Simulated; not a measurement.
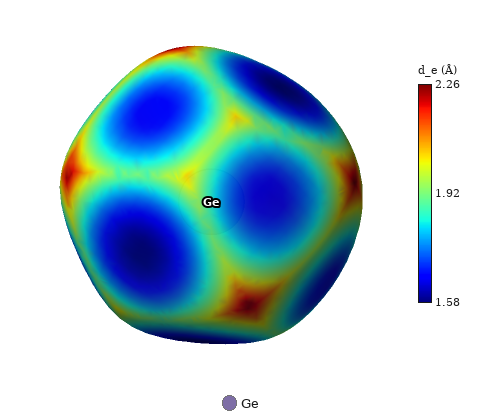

Hirshfeld surface computed for one Ge atom in Ge (P6_3/mmc), coloured by d_e.

The surface is where the fragment's share of the procrystal density (the sum of the densities of spherically averaged neutral Hartree-Fock atoms) equals one half. d_i and d_e are the distances from the surface to the nearest nucleus inside and outside.

The cell is taken from the geometry relaxed with DFT, BLYP, plane waves (420 eV) with PAW, scalar-relativistic; the starting structure was generated, so it need not be a known form of this composition.

```yaml
crystal:
  lattice:
    - [3.18142, 0.00000, 0.00000]
    - [-1.59071, 2.75519, 0.00000]
    - [0.00000, 0.00000, 4.92031]
  atoms:
    - { symbol: Ge, position: [0.33333, 0.66667, 0.25000] }
    - { symbol: Ge, position: [0.66667, 0.33333, 0.75000] }
```

### What is the shortest distance from the fragment to an atom outside it?

Ge–Ge, 3.07 Å.

### How is the surface shared among contacts (nearest atom inside ··· nearest atom outside)?

Ge···Ge 100 %. The surface faces 12 neighbours with more than 2 % of its area each: 12 Ge.

### Give the size and shape of the surface.

It encloses about 16.2 Å³, has an area of about 31 Å² and a globularity of 0.99 (1 for a sphere).

Time and hardware: the BLYP relaxation behind this (2 atoms in its input) took 12 s of wall time on 2 threads of Arm Neoverse V2. The host was shared, so the time is rough. The program was a development build.
